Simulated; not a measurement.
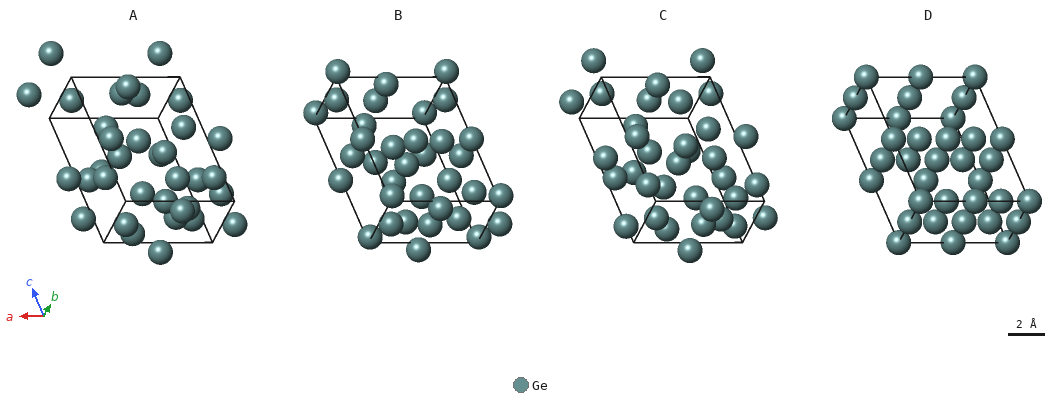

A Born-Oppenheimer molecular dynamics run of a 16-atom cell of Ge, 315 fs long. The cell was cut from the diamond crystal. 4 frames in shuffled order; frame D is the first. A spheres-only model of the reduced simulation cell, seen from a free direction. Atoms are followed out of the cell. Lengths and directions refer to the drawn axes.

Computed with DFT PBEsol, scalar-relativistic, plane waves, PAW. Run with plane-wave cutoff 420 eV; k-point mesh 2 × 2 × 2; Fermi-Dirac smearing 0.24 eV; low-accuracy preset; volume 1.05 times that of the reference cell; Langevin thermostat (NVT); set temperature 2800 K; time step 2.25 fs; friction 0.01 per fs.

> Put the frames in order of time.

D, B, C, A, at 0 fs, 61 fs, 171 fs, 315 fs; the root-mean-square distance from the start grows as 0.00, 0.44, 0.86, 1.30 Å. In the second half of the run the atoms are, in the root-mean-square, this far from where they began (common drift taken out): Ge 1.11 Å. That is a large part of the typical shortest distance between atoms in the first frame, about 2.5 Å and still growing: the atoms leave their places as in a liquid, so the crystal loses its order.

Limits of the set-up: the k-point mesh may be coarse for a cell with partly filled bands; the program's low-accuracy preset was used.

Cost: 18 min on 2 threads of Intel(R) Xeon(R) 6975P-C (Granite Rapids) (shared host), peak memory 1.3 GiB.
